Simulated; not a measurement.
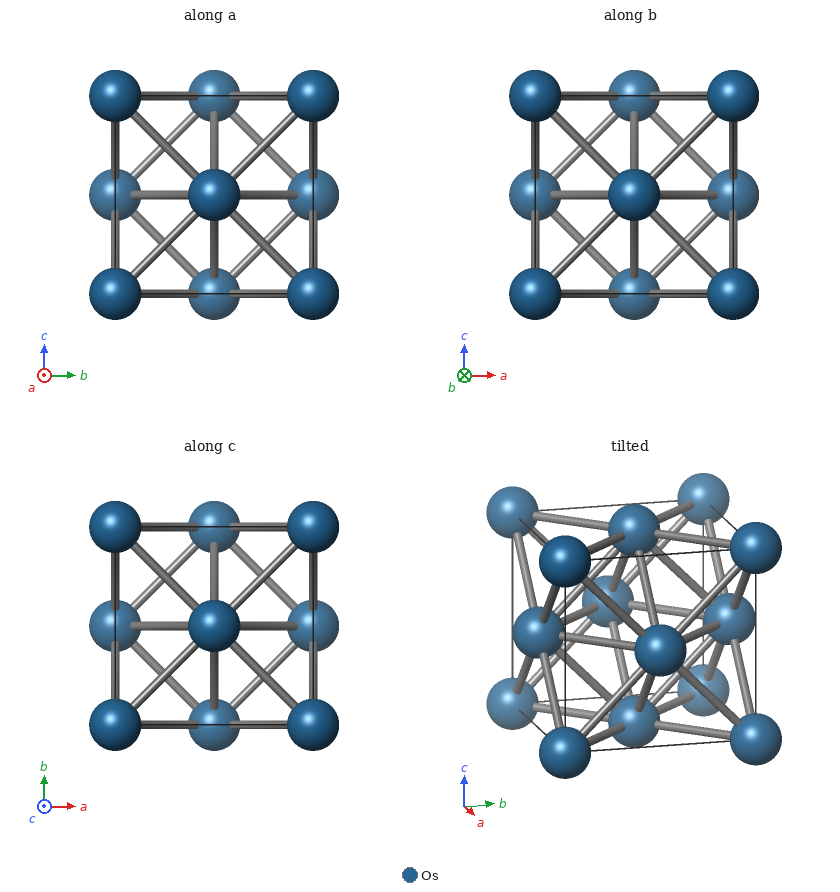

The crystal in a ball-and-stick representation, seen along the a axis, along the b axis, along the c axis and slightly off an axis. The frame is the conventional unit cell; atoms at its boundary are shown with their periodic copies.

Lattice parameters: a = 3.832 Å, b = 3.832 Å, c = 3.832 Å, α = 90.00°, β = 90.00°, γ = 90.00°.

**Record the structure as a table of Wyckoff sites.**

Space group Fm-3m (No. 225).
| atom | site | x | y | z |
| --- | --- | --- | --- | --- |
| Os | 4a | 0.0000 | 0.0000 | 0.0000 |

The starting point was a structure type filled with this element by a generator (whether the element takes this form wasn't checked). A relaxation with the program, DFT r2SCAN, scalar-relativistic, plane waves, PAW gave the geometry drawn.

The r2SCAN cell relaxation behind this took 18 s (wall time) on one thread (processor not recorded). The program was a development build.
